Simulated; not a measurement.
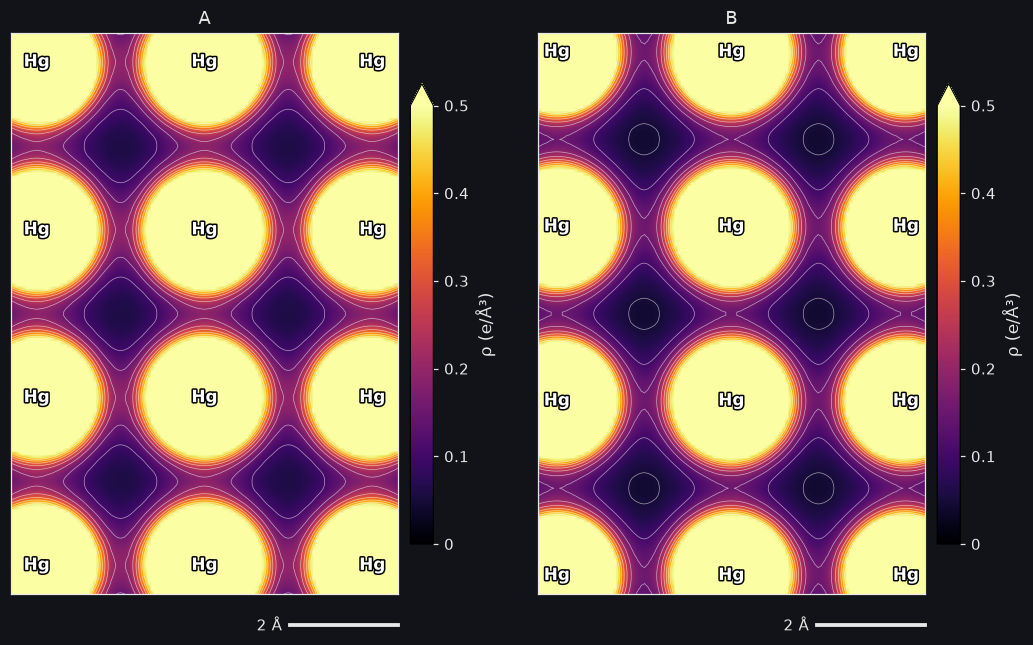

Hg. The valence pseudo-density of two cells that differ in size, on the (110) plane of each (indices in the axes of the calculation cell), at one length scale and on one colour scale: B has 23.8 Å³ an atom and A 21.1.

All numbers below come from DFT, LDA (PW92), plane waves (420 eV) with PAW, scalar-relativistic.

Core electrons are frozen (PAW), and the valence fields are smoothed inside the atomic spheres.

The larger cell:

```
CELL_PARAMETERS angstrom
0.00000 2.28271 2.28271
2.28271 0.00000 2.28271
2.28271 2.28271 0.00000
ATOMIC_POSITIONS crystal
Hg 0.00000 0.00000 0.00000
```

The smaller cell: a = 3.104 Å, b = 3.104 Å, c = 3.104 Å, α = 60.00°, β = 60.00°, γ = 60.00°.

Q: What changes from the larger cell to the smaller?

A: From the larger cell to the smaller, Hg–Hg goes from 3.23 to 3.10 Å, and the density at its midpoint from 0.15 to 0.2 e/Å³; the pressure goes from −2.9 to 2.3 GPa.

Timing: two timed runs behind this needed 1.3 s of wall time each, on 2 threads of Arm Neoverse V1. Launch command: `dft run input.yaml --threads 2 --pin off --max-ram 5120MiB --backend cpu --events-out ev --progress --plain --runs-dir out`. The hosts were shared with other jobs. The program was a development build.
